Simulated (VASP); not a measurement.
## HfO₂: single-point calculation (part 2 of 2)

HfO₂ (P1, 3 atoms in the cell); DFT, PBE, plane waves, PAW (VASP 6.6.1); cutoff 520 eV, 8×8×8 k-mesh, Fermi–Dirac smearing of 0.02 eV. The structure was built on a prototype by a generator. It belongs to a series of runs on one base structure; here: strained and displaced.

Geometry of the input (Å; fractional positions):
```
-0.0052  2.5868  2.5942
2.5011  0.0330  2.5560
2.5714  2.6189  -0.0374
Hf 0.9969  0.0163  0.0441
O  0.2361  0.2773  0.2387
O  0.6676  0.7538  0.8368
```

Parts of OUTCAR, continued
```
   0.50000000  0.37500000  0.37500000       0.004
  -0.37500000  0.37500000  0.37500000       0.004
  -0.25000000  0.37500000  0.37500000       0.004
  -0.12500000  0.37500000  0.37500000       0.004
   0.00000000  0.50000000  0.37500000       0.004
   0.12500000  0.50000000  0.37500000       0.004
   0.25000000  0.50000000  0.37500000       0.004
   0.37500000  0.50000000  0.37500000       0.004
   0.50000000  0.50000000  0.37500000       0.004
  -0.37500000  0.50000000  0.37500000       0.004
  -0.25000000  0.50000000  0.37500000       0.004
  -0.12500000  0.50000000  0.37500000       0.004
   0.00000000 -0.37500000  0.37500000       0.004
   0.12500000 -0.37500000  0.37500000       0.004
   0.25000000 -0.37500000  0.37500000       0.004
   0.37500000 -0.37500000  0.37500000       0.004
   0.50000000 -0.37500000  0.37500000       0.004
  -0.37500000 -0.37500000  0.37500000       0.004
  -0.25000000 -0.37500000  0.37500000       0.004
  -0.12500000 -0.37500000  0.37500000       0.004
   0.00000000 -0.25000000  0.37500000       0.004
   0.12500000 -0.25000000  0.37500000       0.004
   0.25000000 -0.25000000  0.37500000       0.004
   0.37500000 -0.25000000  0.37500000       0.004
   0.50000000 -0.25000000  0.37500000       0.004
  -0.37500000 -0.25000000  0.37500000       0.004
  -0.25000000 -0.25000000  0.37500000       0.004
  -0.12500000 -0.25000000  0.37500000       0.004
   0.00000000 -0.12500000  0.37500000       0.004
   0.12500000 -0.12500000  0.37500000       0.004
   0.25000000 -0.12500000  0.37500000       0.004
   0.37500000 -0.12500000  0.37500000       0.004
   0.50000000 -0.12500000  0.37500000       0.004
  -0.37500000 -0.12500000  0.37500000       0.004
  -0.25000000 -0.12500000  0.37500000       0.004
  -0.12500000 -0.12500000  0.37500000       0.004
   0.00000000  0.00000000  0.50000000       0.002
   0.12500000  0.00000000  0.50000000       0.004
   0.25000000  0.00000000  0.50000000       0.004
   0.37500000  0.00000000  0.50000000       0.004
   0.50000000  0.00000000  0.50000000       0.002
   0.00000000  0.12500000  0.50000000       0.004
   0.12500000  0.12500000  0.50000000       0.004
   0.25000000  0.12500000  0.50000000       0.004
   0.37500000  0.12500000  0.50000000       0.004
   0.50000000  0.12500000  0.50000000       0.004
  -0.37500000  0.12500000  0.50000000       0.004
  -0.25000000  0.12500000  0.50000000       0.004
  -0.12500000  0.12500000  0.50000000       0.004
   0.00000000  0.25000000  0.50000000       0.004
   0.12500000  0.25000000  0.50000000       0.004
   0.25000000  0.25000000  0.50000000       0.004
   0.37500000  0.25000000  0.50000000       0.004
   0.50000000  0.25000000  0.50000000       0.004
  -0.37500000  0.25000000  0.50000000       0.004
  -0.25000000  0.25000000  0.50000000       0.004
  -0.12500000  0.25000000  0.50000000       0.004
   0.00000000  0.37500000  0.50000000       0.004
   0.12500000  0.37500000  0.50000000       0.004
   0.25000000  0.37500000  0.50000000       0.004
   0.37500000  0.37500000  0.50000000       0.004
   0.50000000  0.37500000  0.50000000       0.004
  -0.37500000  0.37500000  0.50000000       0.004
  -0.25000000  0.37500000  0.50000000       0.004
  -0.12500000  0.37500000  0.50000000       0.004
   0.00000000  0.50000000  0.50000000       0.002
   0.12500000  0.50000000  0.50000000       0.004
   0.25000000  0.50000000  0.50000000       0.004
   0.37500000  0.50000000  0.50000000       0.004
   0.50000000  0.50000000  0.50000000       0.002

 E-fermi :   4.5721

 k-point     1 :       0.0000    0.0000    0.0000
  band No.  band energies     occupation
      1     -25.9544      2.00000
      2     -25.8611      2.00000
      3     -25.8139      2.00000
      4     -14.6765      2.00000
      5     -11.7905      2.00000
      6      -1.4293      2.00000
      7      -1.3410      2.00000
      8      -0.7708      2.00000
      9       2.7438      2.00000
     10       3.2604      2.00000
     11       3.5025      2.00000
     12       7.9136      0.00000
     13       8.0732      0.00000
     14       8.9330      0.00000
     15      13.0853      0.00000
     16      14.2592      0.00000
     17      14.6735      0.00000
     18      17.4581      0.00000

 k-point     2 :       0.1250   -0.0000   -0.0000
  band No.  band energies     occupation
      1     -25.9683      2.00000
      2     -25.9112      2.00000
      3     -25.8302      2.00000
      4     -14.4492      2.00000
      5     -11.9489      2.00000
      6      -1.2939      2.00000
      7      -0.9052      2.00000
      8      -0.5946      2.00000
      9       2.4702      2.00000
     10       2.7796      2.00000
     11       3.2282      2.00000
     12       8.1215      0.00000
     13       8.3887      0.00000
     14       9.3196      0.00000
     15      12.8459      0.00000
     16      13.8263      0.00000
     17      14.2256      0.00000
     18      17.1764      0.00000

 k-point     3 :       0.2500   -0.0000   -0.0000
  band No.  band energies     occupation
      1     -26.0859      2.00000
      2     -25.9581      2.00000
      3     -25.8527      2.00000
      4     -13.8863      2.00000
      5     -12.2922      2.00000
      6      -0.7700      2.00000
      7      -0.3954      2.00000
      8       0.1892      2.00000
      9       1.7004      2.00000
     10       2.1951      2.00000
     11       2.5611      2.00000
     12       8.4301      0.00000
     13       8.8307      0.00000
     14       9.7069      0.00000
     15      12.1482      0.00000
     16      13.1961      0.00000
     17      13.9143      0.00000
     18      16.1087      0.00000

 k-point     4 :       0.3750    0.0000    0.0000
  band No.  band energies     occupation
      1     -26.2307      2.00000
      2     -25.9726      2.00000
      3     -25.8725      2.00000
      4     -13.3223      2.00000
      5     -12.5614      2.00000
      6      -0.2412      2.00000
      7      -0.0451      2.00000
      8       0.7699      2.00000
      9       1.2884      2.00000
     10       1.8367      2.00000
     11       2.1172      2.00000
     12       8.4101      0.00000
     13       8.7756      0.00000
     14       9.7066      0.00000
     15      11.7738      0.00000
     16      12.7842      0.00000
     17      13.5284      0.00000
     18      15.9517      0.00000

 k-point     5 :       0.5000   -0.0000   -0.0000
  band No.  band energies     occupation
      1     -26.2895      2.00000
      2     -25.9778      2.00000
      3     -25.8805      2.00000
      4     -13.1329      2.00000
      5     -12.6049      2.00000
      6      -0.2921      2.00000
      7       0.4051      2.00000
      8       0.6071      2.00000
      9       1.4112      2.00000
     10       1.5934      2.00000
     11       2.2027      2.00000
     12       8.2963      0.00000
     13       8.6304      0.00000
     14       9.7329      0.00000
     15      11.8127      0.00000
     16      12.6054      0.00000
     17      12.9511      0.00000
     18      16.3625      0.00000

 [... the levels of 254 k-points are left out ...]

 k-point   260 :       0.5000    0.5000    0.5000
  band No.  band energies     occupation
      1     -26.2495      2.00000
      2     -25.9769      2.00000
      3     -25.8750      2.00000
      4     -13.4546      2.00000
      5     -12.4426      2.00000
      6      -0.6871      2.00000
      7       0.0529      2.00000
      8       0.9500      2.00000
      9       1.2673      2.00000
     10       1.7832      2.00000
     11       2.6395      2.00000
     12       8.1158      0.00000
     13       8.6769      0.00000
     14       9.9137      0.00000
     15      12.1083      0.00000
     16      13.2738      0.00000
     17      13.5268      0.00000
     18      16.2954      0.00000

  Total        1.3630930     -0.8125090     -0.0731861     -1.4328032      1.3937592      0.6468359
  in kB       64.1371257    -38.2306964     -3.4435972    -67.4171781     65.5800527     30.4353375
  external PRESSURE =       7.4876107 kB  Pullay stress =       0.0000000 kB

 POSITION                                       TOTAL-FORCE (eV/Angst)
 -----------------------------------------------------------------------------------
      0.14898      2.69481      2.62617         0.416800     -1.042007     -1.007563
      1.30612      1.24503      1.31234         1.758286      0.847956     -1.465268
      4.03361      3.94332      3.62730        -2.175086      0.194051      2.472831
 -----------------------------------------------------------------------------------
    total drift:                                0.000066      0.000052      0.000120

  FREE ENERGIE OF THE ION-ELECTRON SYSTEM (eV)
  ---------------------------------------------------
  free  energy   TOTEN  =       -29.6379481216 eV

  energy  without entropy=      -29.6379481216  energy(sigma->0) =      -29.63794812
```

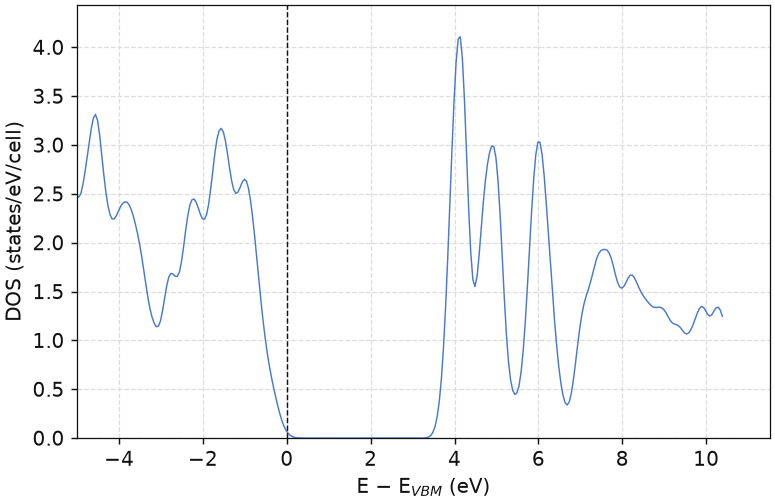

Figure 1. Density of states (the curve is built from the levels of the k mesh with Gaussians 0.3 eV wide, which also blur the band edges), with energies from the valence-band top. There is a gap of 3.63 eV on the k-point mesh. Small ripples come from the finite k-point mesh.

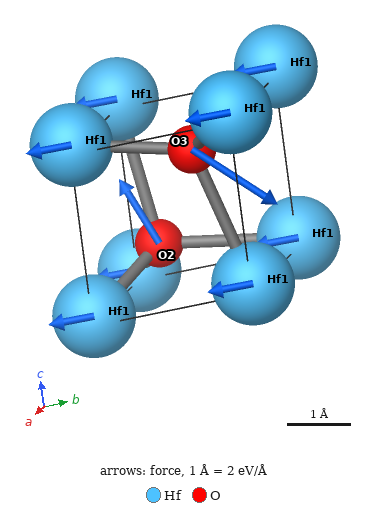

Figure 2. Forces on the atoms as blue arrows (ball-and-stick view of the cell of the calculation, set on other vectors, seen slightly off an axis; atoms are numbered from 1 in the order of the input). The largest act on O3 (3.30 eV/Å); O2 (2.44 eV/Å); Hf1 (1.51 eV/Å). The geometry is not a stationary point of this energy.

Summary

- outcome: converged
- space group (tolerance 0.01 Å): P1 (1)
- electrons treated: 22
- free energy: −29.6379 eV
- Fermi energy: 4.572 eV
- band gap: 3.63 eV
- pressure: 0.75 GPa
- largest force (length of the vector): 3.299 eV/Å
- hardware: 1 CPU thread, shared host

Remarks

Spin–orbit coupling is left out, which matters for Hf.

Hardware: one MPI rank of Intel Xeon 6975P-C.
